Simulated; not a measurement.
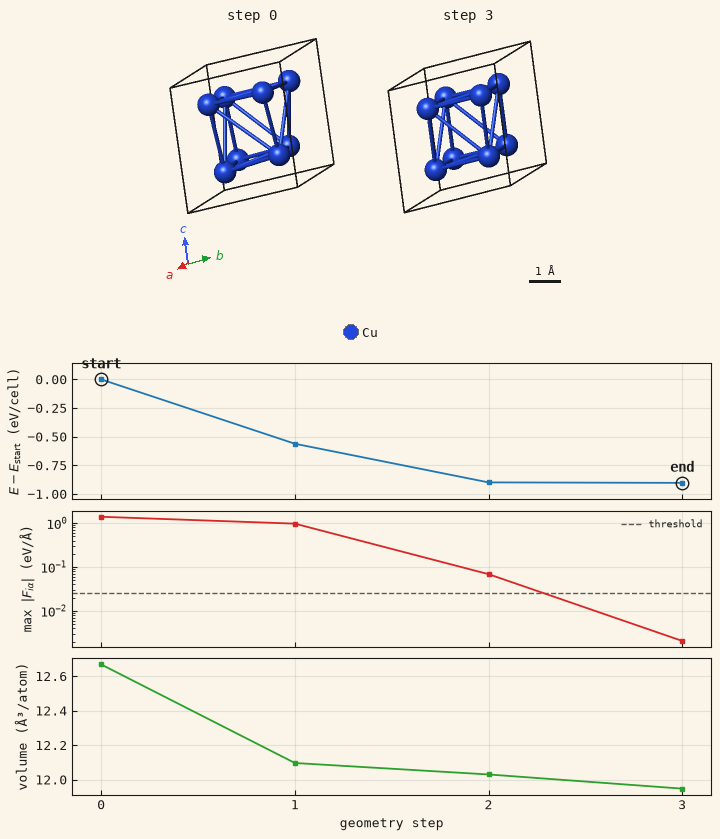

First and last geometry of a relaxation of solid Cu (a generated structure, set up in P1) (coarse preliminary run), with the history of the run. A ball-and-stick model of the cell of the calculation, reduced to other axes, seen slightly off an axis. Lengths and directions refer to the drawn axes.

These are results of an electronic-structure code, DFT PBE, scalar-relativistic, plane waves, PAW, not measurements.

Input file:
```yaml
crystal:
  lattice:
    - [2.6636305272, 2.5315986999, -3.6921713139]
    - [-2.6719078543, 2.6798329229, 3.7911874502]
    - [2.5813047378, -2.539876027, 3.628071789]
  atoms:
    - { symbol: Cu, position: [0.0412380953, 0.253351955, 0.2617159343] }
    - { symbol: Cu, position: [0.4598684937, 0.2502632551, 0.2332540998] }
    - { symbol: Cu, position: [1.0085336146, 0.230447034, 0.7250910908] }
    - { symbol: Cu, position: [0.4989704072, 0.2308441734, 0.7733042961] }
    - { symbol: Cu, position: [1.0205351494, 0.7457047382, 0.287503576] }
    - { symbol: Cu, position: [0.5131359587, 0.7620290442, 0.258064993] }
    - { symbol: Cu, position: [-0.0384916249, 0.7466526281, 0.7332885566] }
    - { symbol: Cu, position: [0.496209906, 0.7807071719, 0.7277774534] }
basis:
  ecutwfc: 420
kpoints:
  mp_grid: { grid: [6, 6, 6] }
hamiltonian:
  xc: pbe
scf:
  occupations: { method: gaussian, width: 0.2 }
  lower_state_search: "off"
output:
  forces: true
  stress: true
  eigenvalues: true
relax:
  adjacent_minimum: "off"
  f_tol: 0.025
  max_steps: 60
  cell: { stress_tol: 0.25 }
```

Launched with:
```bash
dft run input.yaml --threads 1 --pin off --max-ram 2560MiB --backend cpu --events-out ev --progress --plain --runs-dir out
```

Question: Read the history and describe the run.

Answer: The run was cut off at its time limit before it had confirmed the relaxation, so the last structure need not be the relaxed one. The largest moves relative to the cell, 0.20 Å, are those of Cu3 and Cu8. Cu8 goes roughly along [1 −2 2]. Cell: a 5.126 → 5.132 Å (+0.1 %), b 5.209 → 5.134 Å (−1.4 %), c 5.212 → 5.131 Å (−1.6 %), α 61.9° → 60.0°, β 61.1° → 60.0°, γ 61.0° → 60.0°. Volume −5.7 %. Near-neighbour distances that change, for instance: Cu4–Cu8 2.961 → 2.565 Å, Cu1–Cu2 2.952 → 2.567 Å, Cu5–Cu8 2.941 → 2.565 Å, Cu3–Cu7 2.901 → 2.565 Å. The space group (tolerance 0.01 Å) goes from P1 (No. 1) to Fm-3m (No. 225). The energy falls by 0.902 eV per cell of the calculation in 3 geometry steps. Largest force component: 1.4 eV/Å at the start, 0.0021 eV/Å at the end. The pressure goes from −2.37 to 0.00 GPa.

The PBE cell relaxation behind this (8 atoms in its input) was stopped at its time limit after 9.7 min of wall time on one thread of Arm Neoverse V2, with a peak memory of 0.91 GiB. The host was shared with other jobs. The program was a development build.
